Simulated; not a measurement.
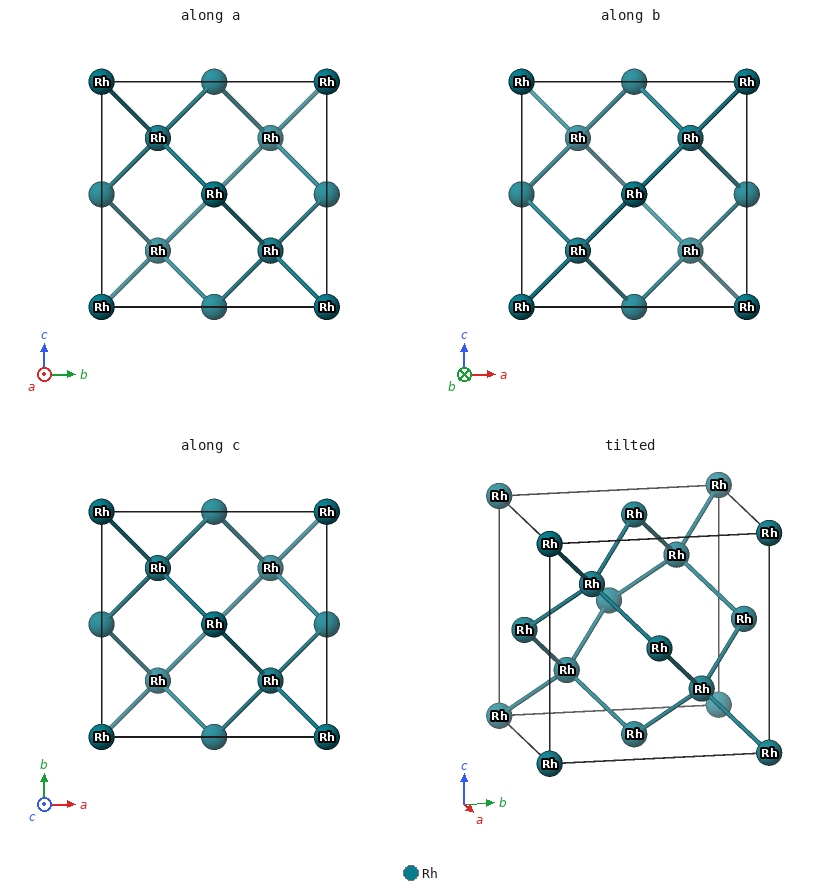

We look at a ball-and-stick model of the crystal along the a axis, along the b axis, along the c axis and slightly off an axis. Atoms at the boundary of the conventional unit cell (the box) are drawn once for each face, edge or corner they touch.

Lattice parameters: a = 5.657 Å, b = 5.657 Å, c = 5.657 Å, α = 90.00°, β = 90.00°, γ = 90.00°. Put a along x and b in the xy plane.

Question: Express the structure as a POSCAR file.

Answer:
```
Rh
1.0
     5.657    0.000    0.000
     0.000    5.657    0.000
     0.000    0.000    5.657
Rh
8
Direct
  0.7500 0.7500 0.2500
  0.0000 0.5000 0.5000
  0.7500 0.2500 0.7500
  0.0000 0.0000 0.0000
  0.2500 0.7500 0.7500
  0.5000 0.5000 0.0000
  0.2500 0.2500 0.2500
  0.5000 0.0000 0.5000
```

The cell started as a structure type filled with this element by a generator (whether the element takes this form wasn't checked). Earlier steps of the study may have refined or changed the cell and positions. An electronic-structure calculation with the program was run on it.

At this level of theory the cell isn't at rest (stretched, at -8 GPa), so its distances can differ from those at equilibrium, the more so the softer the solid.

A run of the PBE equation of state behind this (2 atoms in its input) took 2.2 s of wall time on 2 threads of AMD EPYC 9R45 (Zen 5), with a peak memory of 0.39 GiB. The command was `dft run input.yaml --threads 2 --pin off --max-ram 6144MiB --backend cpu --events-out ev --progress --plain --runs-dir out`. The host was shared with other jobs. The program was a development build.
